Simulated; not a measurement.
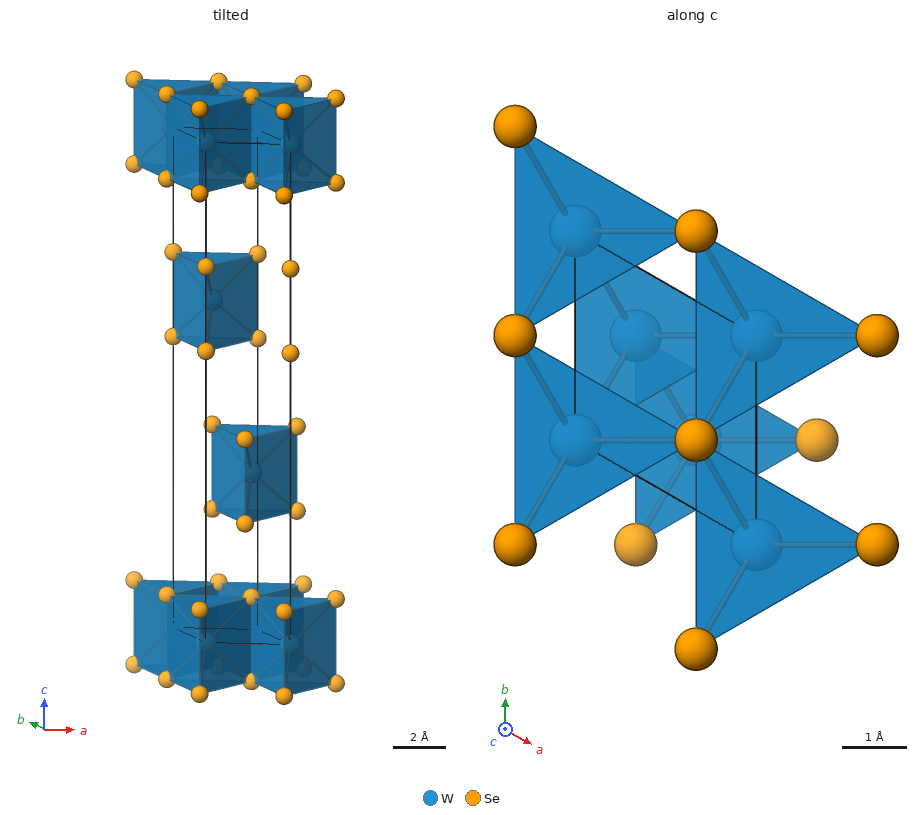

Structure drawing (polyhedral), viewed slightly off an axis and along the c axis. The conventional unit cell is outlined; an atom on or near a face, edge or corner is repeated at each equivalent position. A few atoms beyond the faces are included.

WSe2, space group R3m (No. 160), a = 3.302 Å, b = 3.302 Å, c = 19.739 Å, α = 90.00°, β = 90.00°, γ = 120.00°. Provenance: a structure type filled with these elements by a generator (whether the compound takes this form wasn't checked). Earlier steps of the study, as a rule a relaxation of our own, may have changed the cell and positions, so they can lie some per cent off the listed ones. A calculation with the program used it as input.

This one geometry was computed with an electronic-structure code (DFT, plane waves, PAW) at six levels of theory: LDA, HSE06, PBE0, r2SCAN, PBE and PBE with spin-orbit coupling.

Which level gives the highest pressure at this volume, and what does that say about its equilibrium volume?

Highest: PBE (3.3 GPa) and PBE with spin-orbit coupling (3.3 GPa), which points to the largest equilibrium volume. Lowest, with the smallest volume: LDA (-4.1 GPa). Levels within 0.5 GPa of each other can't be told apart.

How does the band gap change with the level of theory?

PBE with spin-orbit coupling: a gap of 0.91 eV, indirect; LDA: a gap of 1.00 eV, indirect; PBE: a gap of 1.07 eV, indirect; r2SCAN: a gap of 1.18 eV, indirect; HSE06: a gap of 1.54 eV, indirect; PBE0: a gap of 2.19 eV, indirect.

Collect the results in a table.

| level | cutoff (eV) | k-mesh of the run's cell | gap (eV) | pressure (GPa) |
| --- | --- | --- | --- | --- |
| LDA | 420 | 10×10×10 | 1.00 | -4.1 |
| HSE06 | 420 | 6×6×6 | 1.54 | -0.9 |
| PBE0 | 420 | 6×6×6 | 2.19 | -0.9 |
| r2SCAN | 500 | 10×10×10 | 1.18 | 1.3 |
| PBE | 420 | 10×10×10 | 1.07 | 3.3 |
| PBE with spin-orbit coupling | 420 | 10×10×10 | 0.91 | 3.3 |

Gaps are taken on the k-mesh, the band path or extra points of each run.

Time and hardware: 6 timed runs behind this (inputs of 3 atoms) took 14 s to 5.5 min of wall time each (median 54 s), on 2 threads of Arm Neoverse V1. Of these: PBE band structure, 14 s; LDA single point, 16 s; r2SCAN single point, 28 s; PBE0 single point, 5.1 min; HSE06 single point, 5.5 min. Launch command: `dft run input.yaml --threads 2 --pin off --max-ram 2211MiB --backend cpu --events-out ev --progress --plain --runs-dir out`. Each time covers all that its run computed. The hosts were shared with other jobs. The program was a development build.
